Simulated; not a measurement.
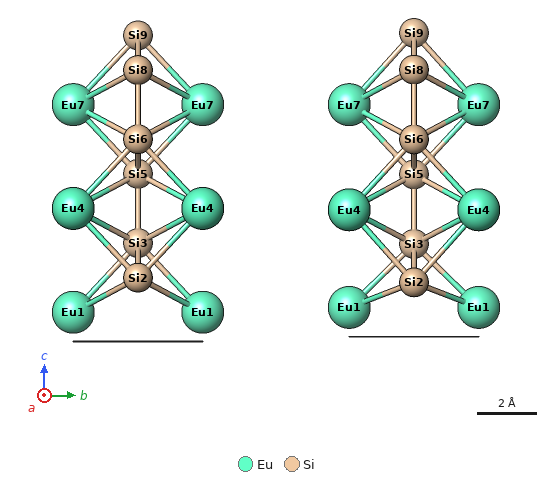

Two geometries of a slab of composition EuSi2 (cut from the P6/mmm phase), drawn at one scale. One is the start of a relaxation, the other its converged end. Style: ball-and-stick. Shown: the cell of the calculation, outlined in the plane, without the vacuum, along the a axis.

Level of theory: DFT PBE+U, scalar-relativistic, plane waves, PAW. Set-up: plane-wave cutoff 420 eV; k-point mesh 7 × 6 × 1; occupations gaussian; smearing width 0.1 eV; U Eu 6.0 eV; collinear spin; dipole correction; atoms relaxed in a fixed cell; force threshold 0.02 eV/Å; at most 60 steps.

Which one is relaxed?

Answer. The right one is the relaxed one. The slab is the (1 0 0) face of EuSi2. The largest move relative to the layer's centre is that of Eu1, 0.17 Å along the normal (+c). Largest moves by element: Eu 0.17 Å, Si 0.16 Å. The cell doesn't change. Near-neighbour distances that change, for instance: Eu1–Si3 3.242 → 3.101 Å, Eu1–Si2 3.242 → 3.137 Å, Si2–Eu4 3.242 → 3.327 Å, Si2–Si3 2.367 → 2.436 Å. Bond angles that change, for instance: Si2–Eu1–Si2 137.2° → 148.4°, Si2–Eu1–Si3 101.5° → 108.3°, Si3–Eu1–Si3 86.2° → 91.1°. The energy falls by 0.129 eV per cell of the calculation in 4 geometry steps. The largest force component goes from 0.69 to 0.004 eV/Å.

The PBE+U relaxation behind this (9 atoms in its input) took 3.2 min of wall time on 4 threads of Arm Neoverse V1, with a peak memory of 1.4 GiB. Command: `dft run input.yaml --threads 4 --pin off --max-ram 10240MiB --backend cpu --events-out ev --progress --plain --runs-dir out`. The host was shared, and the program was a development build.
